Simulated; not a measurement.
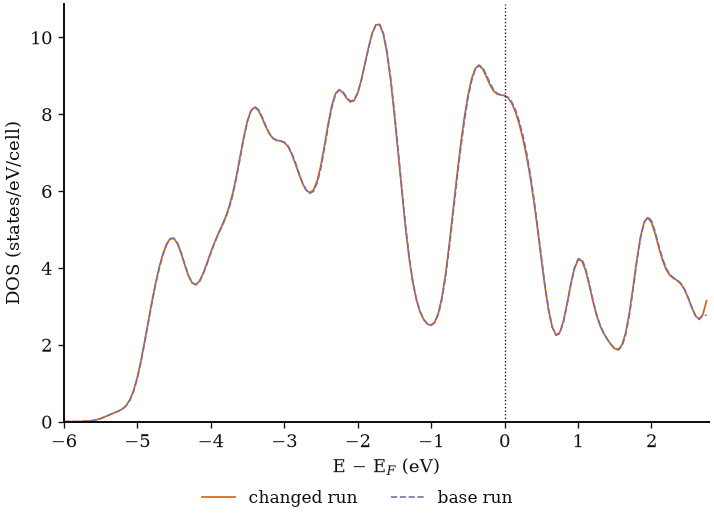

Densities of states of two runs on Nb₃Ga, space group Pm-3n, 8 atoms in the cell, each from its own Fermi level, built from the levels of each run's k mesh with Gaussians 0.4 eV wide, which blur the band edges.

Input of the base run:

```
crystal:
  lattice:
    - [4.92054852, 0.0, 0.0]
    - [0.0, 4.92054852, 0.0]
    - [0.0, 0.0, 4.92054852]
  atoms:
    - { symbol: Ga, position: [0.0, 0.0, 0.0] }
    - { symbol: Ga, position: [0.5, 0.5, 0.5] }
    - { symbol: Nb, position: [0.25, 0.0, 0.5] }
    - { symbol: Nb, position: [0.5, 0.75, 0.0] }
    - { symbol: Nb, position: [0.75, 0.0, 0.5] }
    - { symbol: Nb, position: [0.5, 0.25, 0.0] }
    - { symbol: Nb, position: [0.0, 0.5, 0.75] }
    - { symbol: Nb, position: [0.0, 0.5, 0.25] }
  symmetry: { tolerance: 0.0003 }
kpoints:
  mp_grid: { grid: [4, 4, 4], shift: [0, 0, 0] }
magnetization:
  spin_polarized: false
scf:
  occupations: { method: cold, width: 0.0201 }
hamiltonian:
  pseudopotentials: { kind: paw }
  xc: r2scan
basis:
  ecutwfc: 500
output:
  forces: true
  stress: true
  eigenvalues: true
```

Command:
```bash
dft run input.yaml --threads 1 --pin off --max-ram 2560MiB --backend cpu --events-out ev --progress --plain --runs-dir out
```

The second run changes hamiltonian.pseudopotentials from { kind: paw } to { kind: paw_fr } and magnetization from { spin_polarized: false } to { noncollinear: true, spin_orbit: true }.

What do the changes do to the electronic structure?

Almost nothing at this scale: the two curves lie nearly on top of each other. Both runs have no gap on their mesh.

On the base run: The structure was built from a prototype or by substitution, so it need not be a known phase.

Run times: of two timed runs behind this (inputs of 8 atoms), the shorter needed 9.8 s of wall time and the longer 66 s, on one thread (processor not recorded). The program was a development build.
